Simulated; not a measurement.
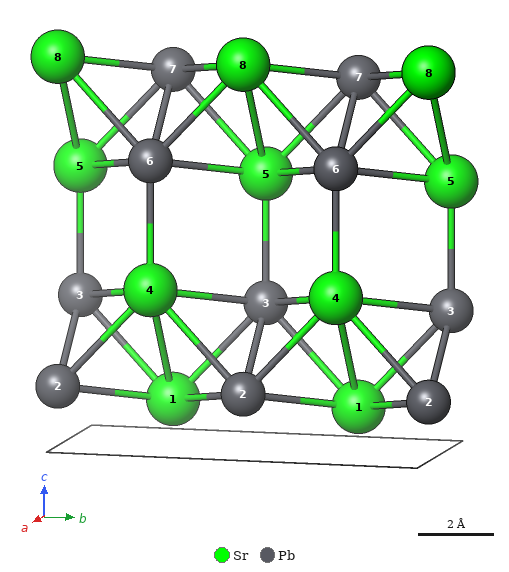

This is the input geometry for a relaxation of a slab of composition SrPb (cut from the Cmcm phase). Style: ball-and-stick. Shown: the 1 × 2 repeat of the cell, outlined in the plane, without the vacuum, slightly off an axis.

The slab is the (0 1 0) face of SrPb.

Level of theory: DFT PBE, scalar-relativistic, plane waves, PAW.

Input
```yaml
crystal:
  lattice:
    - [4.6985956867, 0.0, 0.0]
    - [0.0, 5.1270761387, 0.0]
    - [0.0, 0.0, 24.5239225835]
  atoms:
    - { symbol: Sr, position: [0.25, 0.5, 0.3058238328] }
    - { symbol: Pb, position: [0.75, 0.0, 0.3304732083] }
    - { symbol: Pb, position: [0.25, 0.0, 0.4163629199] }
    - { symbol: Sr, position: [0.75, 0.5, 0.4410122954] }
    - { symbol: Sr, position: [0.25, 0.0, 0.5589877046] }
    - { symbol: Pb, position: [0.75, 0.5, 0.5836370801] }
    - { symbol: Pb, position: [0.25, 0.5, 0.6695267917] }
    - { symbol: Sr, position: [0.75, 0.0, 0.6941761672] }
basis:
  ecutwfc: 420
kpoints:
  mp_grid: { grid: [8, 7, 1] }
hamiltonian:
  xc: pbe
scf:
  occupations: { method: gaussian, width: 0.1 }
output:
  forces: true
  eigenvalues: true
  write_density: true
  write_potential: true
  elf: true
  volumetric_format: npy
relax:
  adjacent_minimum: "off"
  f_tol: 0.02
  max_steps: 60
efield:
  axis: 3
  dipole_correction: true
  ramp_width: 0.04
```

Launched with:
```bash
dft run input.yaml --threads 2 --pin off --max-ram 5632MiB --backend cpu --events-out ev --progress --plain --runs-dir out
```

**Where does the relaxation end?**

The largest moves relative to the layer's centre, 0.13 Å, are those of Sr1 and Sr8. Sr8 goes along the normal (−c). Largest moves by element: Sr 0.13 Å, Pb 0.05 Å. The lattice vectors keep their values. Among the contacts that change: Pb6–Sr8 3.731 → 3.624 Å, Sr1–Sr4 4.063 → 3.967 Å, Pb2–Sr4 3.731 → 3.780 Å, Pb7–Sr8 3.529 → 3.502 Å. The energy falls by 42.4 meV per cell of the calculation in 3 geometry steps. The largest force component goes from 0.24 to 0.0024 eV/Å.

History of the run:

| step | E − E(0), meV/atom | largest force component, eV/Å |
| --- | --- | --- |
| 0 | 0.00 | 0.2381 |
| 1 | -4.58 | 0.0875 |
| 2 | -5.26 | 0.0314 |
| 3 | -5.31 | 0.0024 |

Final geometry:

```
CELL_PARAMETERS angstrom
4.69860 0.00000 0.00000
0.00000 5.12708 0.00000
0.00000 0.00000 24.52392
ATOMIC_POSITIONS crystal
Sr 0.25000 0.50000 0.31123
Pb 0.75000 0.00000 0.32829
Pb 0.25000 0.00000 0.41569
Sr 0.75000 0.50000 0.44156
Sr 0.25000 0.00000 0.55844
Pb 0.75000 0.50000 0.58431
Pb 0.25000 0.50000 0.67171
Sr 0.75000 0.00000 0.68877
```

After the run, drawn alike:

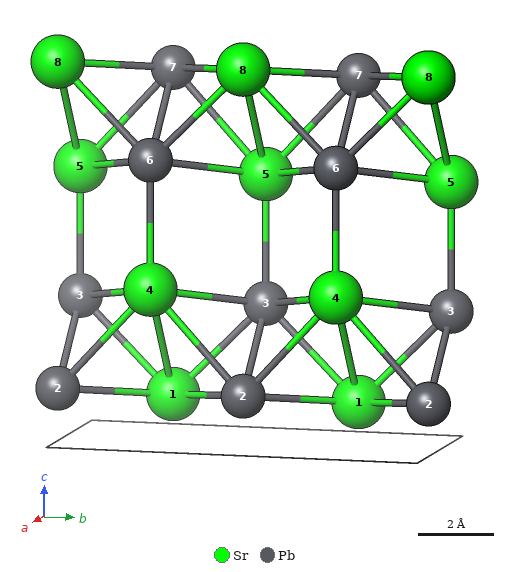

Cost: the PBE relaxation behind this (8 atoms in its input) took 3.2 min on 2 threads of Arm Neoverse V2, with a peak memory of 1 GiB. The host was shared with other jobs. The program was a development build.
